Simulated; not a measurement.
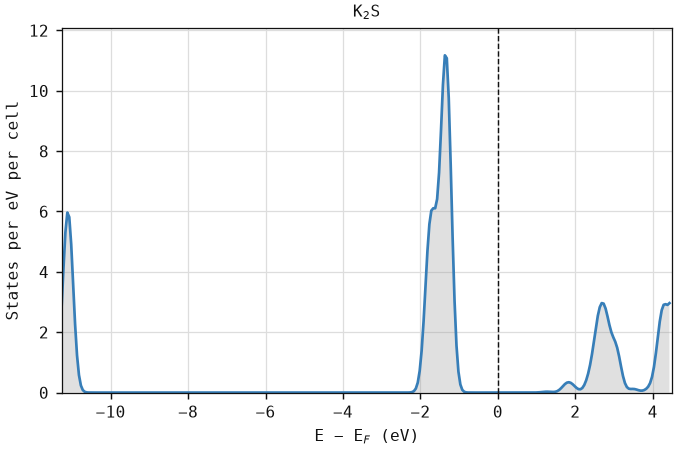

Density of states. Energies are counted from the Fermi level, put mid-gap where there is a gap. The curve is built from the levels of the k mesh with Gaussians 0.3 eV wide, which also blur the band edges.

System: K2S, space group Fm-3m (No. 225), 3 atoms in the cell, antifluorite type, hydrostatic strain +3.0%.

Computed with an electronic-structure code: DFT, r2SCAN, plane waves, PAW, no spin polarisation, 6×6×6 k mesh, 500 eV cutoff.

> Is there a gap at the Fermi level, and how wide?

There is a gap; over the k points computed it is 2.54 eV (indirect; the smallest direct gap is 2.66 eV).

> How wide is the upper valence band?

The upper group of valence states starts about 0.6 eV under the valence-band top (which lies at −1.3 eV on this axis), with a gap beneath it; it holds about 6 electrons a cell.

Cost: the r2SCAN single point behind this (3 atoms in its input) took 3.7 s of wall time on 2 threads (processor not recorded). The program was a development build.
